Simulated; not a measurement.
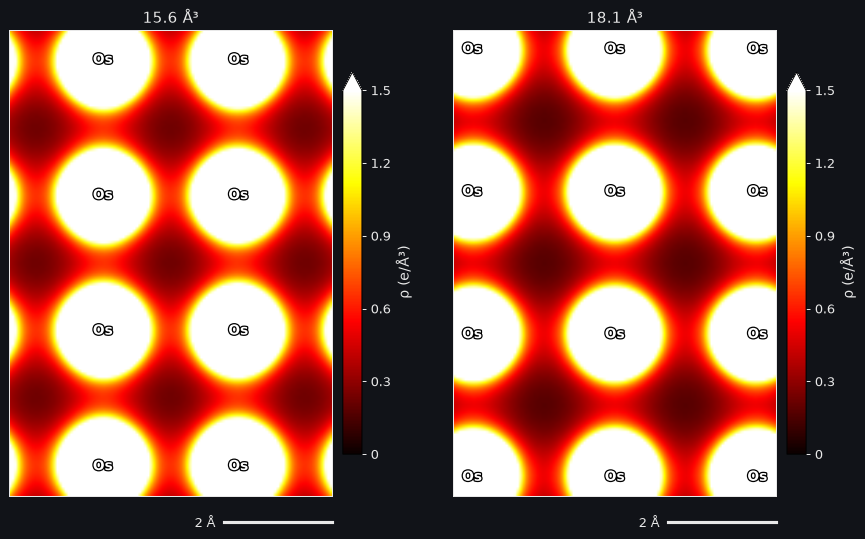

Os. The valence pseudo-density of cells scaled evenly to different volumes (given per atom above each panel), on the (001) plane of each (indices in the axes of the cell below), at one length scale and on one colour scale.

A generated structure, not necessarily the stable one; computed without spin polarisation.

All numbers below come from an electronic-structure code, DFT, PBEsol, plane waves (420 eV) with PAW, scalar-relativistic.

In a PAW calculation such maps are meaningful between the atoms, not at the nuclei.

The largest cell:

```
Os
1.0
     2.62819    0.00000    0.00000
     0.00000    2.62819    0.00000
     0.00000    0.00000    2.62819
Os
1
Direct
  0.00000 0.00000 0.00000
```

| volume (Å³/atom) | Os–Os contact in the plane (Å) | ρ at its midpoint (e/Å³) | 
| --- | --- | --- |
| 15.56 | 2.497 | 0.655 | 
| 16.21 | 2.531 | ? | 
| 18.15 | 2.628 | 0.516 | 

Estimate the missing row, and compare with the calculation.

Answer. Over the known rows ln ρ falls by 1.82 per Å of Os–Os distance (the line through the two), which gives 0.616 e/Å³ at 2.531 Å; the calculation gives 0.614 e/Å³.

Timing: 3 timed runs behind this took 1.2 to 2.1 s of wall time each, on 2 threads of Arm Neoverse V1. The hosts were shared with other jobs. The program was a development build.
